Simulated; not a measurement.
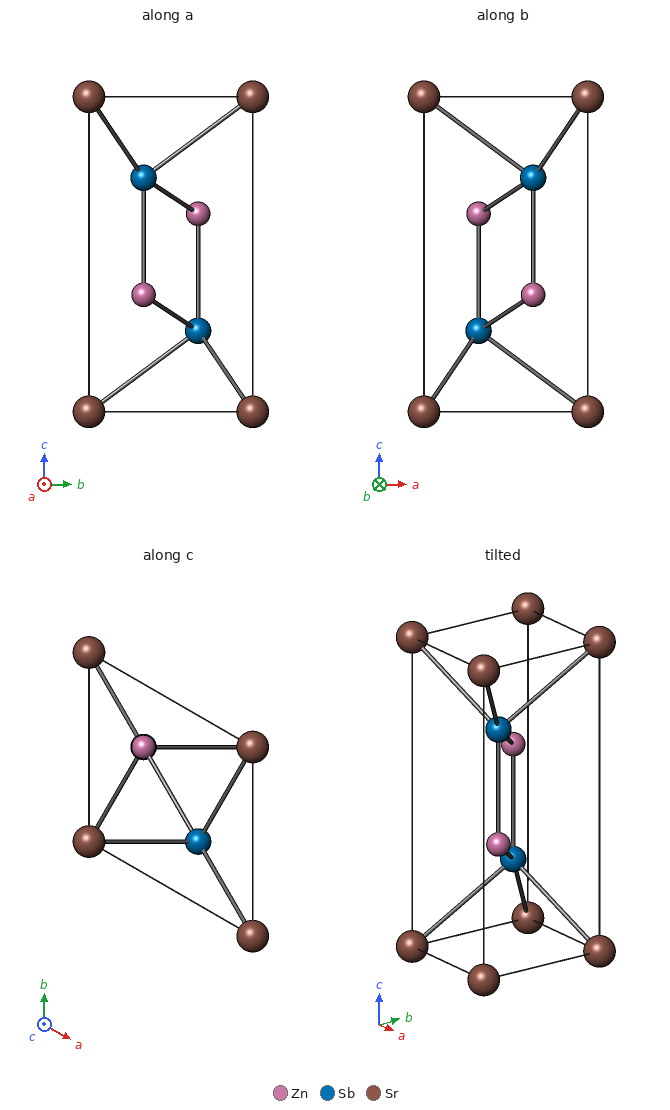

Ball-and-stick representation of a periodic structure, projected along the a axis, along the b axis, along the c axis and slightly off an axis. The parallelepiped is the conventional unit cell.

Lattice parameters: a = 4.646 Å, b = 4.646 Å, c = 7.740 Å, α = 90.00°, β = 90.00°, γ = 120.00°. Put a along x and b in the xy plane.

Express the structure as a POSCAR file, with free fractional coordinates to two decimals.

```
Zn Sb Sr
1.0
     4.646    0.000    0.000
    -2.323    4.023    0.000
     0.000    0.000    7.740
Zn Sb Sr
2 2 1
Direct
  0.3333 0.6667 0.63
  0.6667 0.3333 0.37
  0.3333 0.6667 0.26
  0.6667 0.3333 0.74
  0.00 0.00 0.00
```

Note that this is a generated cell, made by putting these elements into a known structure type (the compound may or may not exist in this form), and that it hasn't been relaxed. The program was used for an electronic-structure calculation on it.

At this level of theory the cell isn't at rest (force components up to 0.6 eV/Å), so its distances can differ from those at equilibrium, the more so the softer the solid.

The run behind this (5 atoms in its input) took 97 s on one thread (processor not recorded). The program was a development build.
